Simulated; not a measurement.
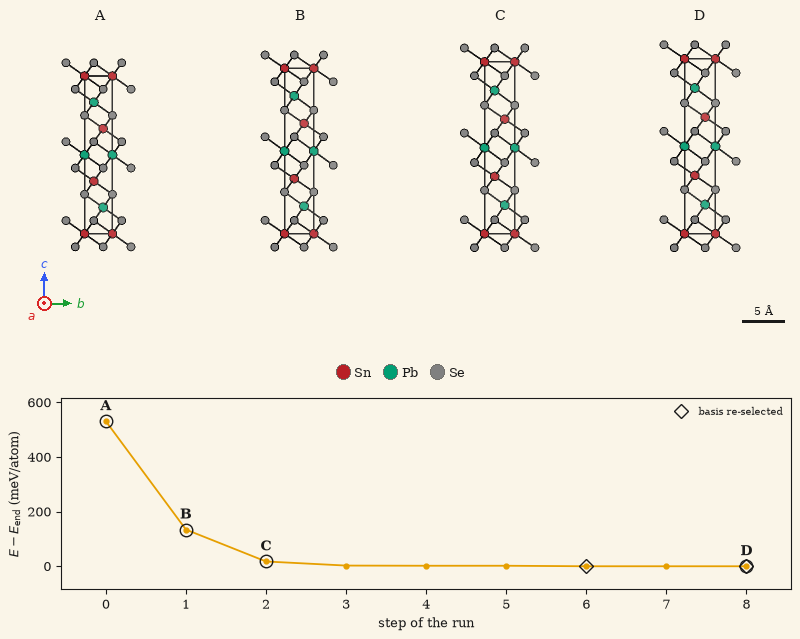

Frames of a relaxation of solid SnPbSe2 (a generated structure, set up in R-3m), marked on the history of the run. A ball-and-stick model of the conventional cell (3 times the calculation's cell), seen along the a axis. Lengths and directions refer to the drawn axes.

All numbers below come from an electronic-structure code, DFT, PBE, plane waves, PAW. Set-up: plane-wave cutoff 420 eV; k-point mesh 8 × 8 × 8; occupations fermi dirac; smearing width 0.02 eV; no spin polarisation; cell and atoms relaxed; force threshold 0.005 eV/Å.

Q: What happens along the run?

A: After 6 accepted moves (8 points after the start) the energy has fallen by 531 meV per atom. The largest force component goes from 0.8 to 0.00075 eV/Å. The pressure goes from 28.71 to 0.01 GPa. The SCF was repeated twice at an unchanged geometry on a basis and grid sized afresh for the cell, which shifted the energy by 1.9 meV per atom at most. The largest moves relative to the cell, 0.056 Å, are those of Se atoms. Pb and Sn stay in place. Cell: a = b 3.917 → 4.340 Å (+10.8 %), c 19.189 → 21.278 Å (+10.9 %). Volume +36.1 %. Some distances before and after: Pb–Se 2.770 → 3.103 Å, Se–Sn 2.770 → 3.038 Å. The space group stays R-3m (No. 166). Cost: 2.4 min on 2 threads of Arm Neoverse N1, with other jobs on the host, peak memory 0.56 GiB. Energy changes below include the shifts from bases selected anew. From step 0 to 1: Se atoms move most (0.05 Å), volume +15.3 %, energy −397 meV per atom. From step 1 to 2: volume +11.1 %, energy −117 meV per atom. From step 2 to 8: volume +6.3 %, energy −17.5 meV per atom.

```tsv
step	E − E(0), meV/atom	largest force component, eV/Å	pressure, GPa	volume, Å³/atom	note
0	0.00	0.8032	28.71	21.248	
1	-396.76	0.1023	11.26	24.507	
2	-513.56	0.0393	3.26	27.220	
3	-528.56	0.0091	0.63	28.504	
4	-529.19	0.0014	0.05	28.829	
5	-529.19	0.0012	0.00	28.860	
6	-531.06	0.0004	0.12	28.860	same geometry, new basis
7	-531.08	0.0008	0.01	28.929	
8	-531.09	0.0007	0.01	28.929	same geometry, new basis
```
